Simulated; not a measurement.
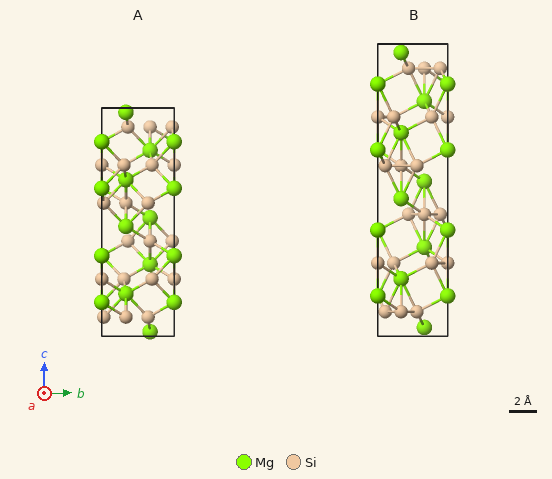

Two geometries of solid Mg2Si3 (built on the corundum_167 type) (coarse preliminary run), drawn at one scale. One is the start of a relaxation, the other its converged end. A ball-and-stick model of the conventional cell (3 times the calculation's cell), seen along the a axis. Lengths and directions refer to the drawn axes.

Computed with DFT PBE, scalar-relativistic, plane waves, PAW. Set-up: plane-wave cutoff 420 eV; k-point mesh 3 × 3 × 3; occupations gaussian; smearing width 0.1 eV; no spin polarisation; cell and atoms relaxed; force threshold 0.04 eV/Å; at most 70 steps.

Question: Which of the two is the end point?

Answer: Structure B is the relaxed one. Case: corundum type (R-3c, No. 167). The energy falls by 640 meV per atom in 9 accepted moves (12 points after the start). Largest force component: 0.55 eV/Å at the start, 0.0088 eV/Å at the end. Pressure: 10.80 GPa at the start and 0.07 GPa at the end. The line search rejected the trial step at point 5 of the run, counted from 0. At 2 points the geometry stayed and the basis and grid were re-selected for the new cell (energy shift of 6.9 meV per atom at most each time). The largest moves relative to the cell, 0.48 Å, are those of Si atoms. Largest moves by element: Si 0.48 Å, Mg 0.23 Å. The volume changes by +19.2 %, with a = b 6.301 → 6.079 Å (−3.5 %), c 17.203 → 22.036 Å (+28.1 %). Near-neighbour distances that change, for instance: Si–Si 3.342 → 2.391 Å, Mg–Si 2.456 → 2.692 Å, Mg–Si 2.610 → 2.842 Å. Bond angles that change, for instance: Mg–Si–Mg 84.7° → 121.9°, Si–Mg–Si 164.2° → 144.1°, Mg–Si–Mg 120.4° → 103.9°. The space group stays R-3c (No. 167).

The PBE cell relaxation behind this (10 atoms in its input) took 44 s of wall time on one thread of Arm Neoverse V2, with a peak memory of 0.52 GiB. Command: `dft run input.yaml --threads 1 --pin off --max-ram 2560MiB --backend cpu --events-out ev --progress --plain --runs-dir out`. The host was shared, and the program was a development build.
